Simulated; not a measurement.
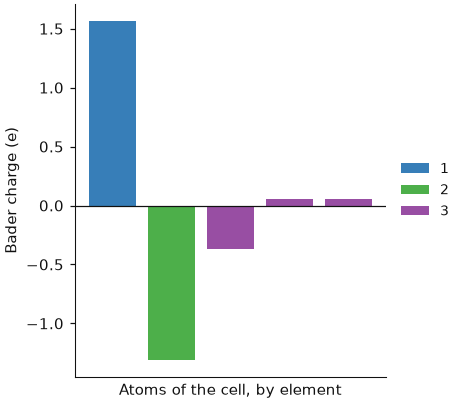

Bader charges of the atoms (positive: electrons lost).

Structure: LaSi₃Rh, space group I4mm, 5 atoms in the cell, a structure borrowed from another compound.

Method: DFT with r2SCAN, PAW plane waves, no spin polarisation, 9×9×9 k mesh, 500 eV cutoff.

> Which number is which element?

1 is La; 2 is Rh; 3 is Si. The Bader charges are La +1.57 e, Si from −0.37 to +0.06 e and Rh −1.31 e.

The structure was built from a prototype or by substitution, so it need not be a known phase. The atoms aren't at rest in this cell (largest force 0.4 eV/Å), so the relaxed material can differ.

Run time: the run behind this (5 atoms in its input) took 1.7 min of wall time on one thread (processor not recorded). The program was a development build.
